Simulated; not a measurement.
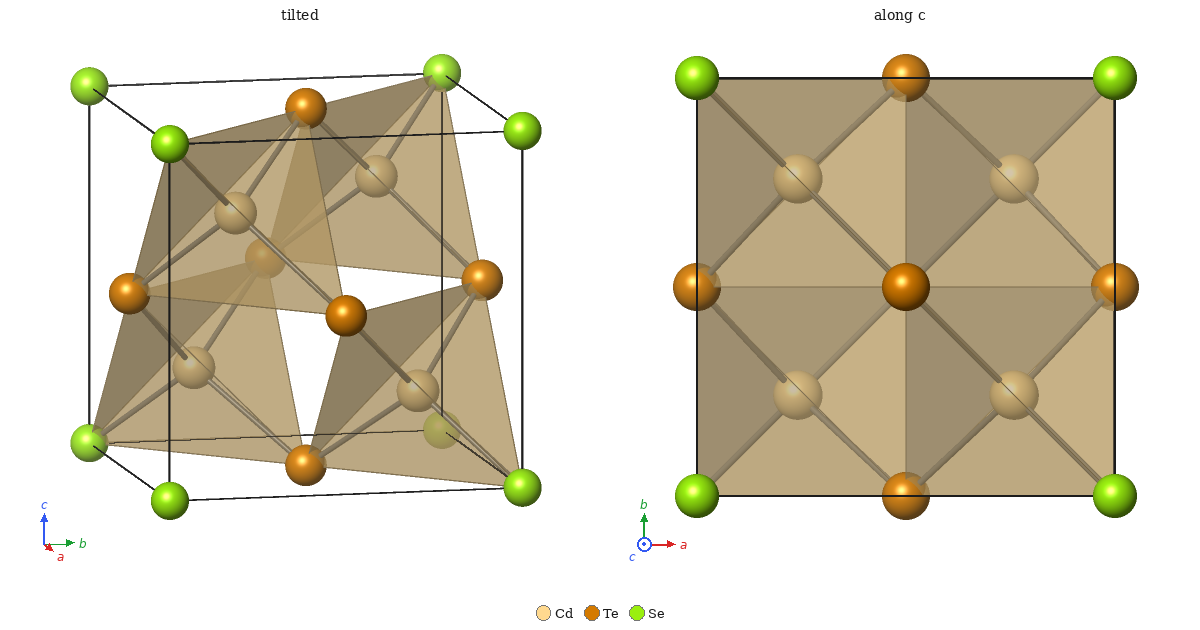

A polyhedral rendering, viewed slightly off an axis and along the c axis. The conventional unit cell is drawn as a box.

Cd$_{4}$Te$_{3}$Se, space group P-43m (No. 215), a = 6.515 Å, b = 6.515 Å, c = 6.515 Å, α = 90.00°, β = 90.00°, γ = 90.00°. Origin of the cell: a structure type filled with these elements by a generator (whether the compound takes this form wasn't checked). Earlier steps of the study, as a rule a relaxation of our own, may have changed the cell and positions, so they can lie some per cent off the listed ones. It was run through an electronic-structure code as a DFT input.

This one geometry was computed with an electronic-structure code (DFT, plane waves, PAW) at three levels of theory: r2SCAN, PBE and LDA.

Q: Which level gives the highest pressure at this volume, and what does that say about its equilibrium volume?

A: Highest: PBE (0.0 GPa), which points to the largest equilibrium volume. Lowest, with the smallest volume: LDA (-3.7 GPa). Levels within 0.5 GPa of each other can't be told apart.

Q: How does the band gap change with the level of theory?

A: LDA: a gap of 0.22 eV, direct; PBE: a gap of 0.48 eV, direct; r2SCAN: a gap of 0.95 eV, direct.

Q: Collect the results in a table.

A:
| level | cutoff (eV) | k-mesh of the run's cell | gap (eV) | pressure (GPa) |
| --- | --- | --- | --- | --- |
| r2SCAN | 500 | 6×6×6 | 0.95 | -1.2 |
| PBE | 420 | 6×6×6 | 0.48 | 0.0 |
| LDA | 420 | 6×6×6 | 0.22 | -3.7 |

Gaps are taken on the k-mesh or band path of each run.

Wall-clock times with 8 atoms in the input: PBE single point, 38 s; LDA single point, 39 s; r2SCAN single point, 53 s. They ran on 4 threads of Intel Xeon 6975P-C (Granite Rapids). Launch command: `dft run input.yaml --threads 4 --pin off --max-ram 8192MiB --backend cpu --events-out ev --progress --plain --runs-dir out`. The times give a sense of scale, and aren't a controlled comparison. The hosts were shared with other jobs. The program was a development build.
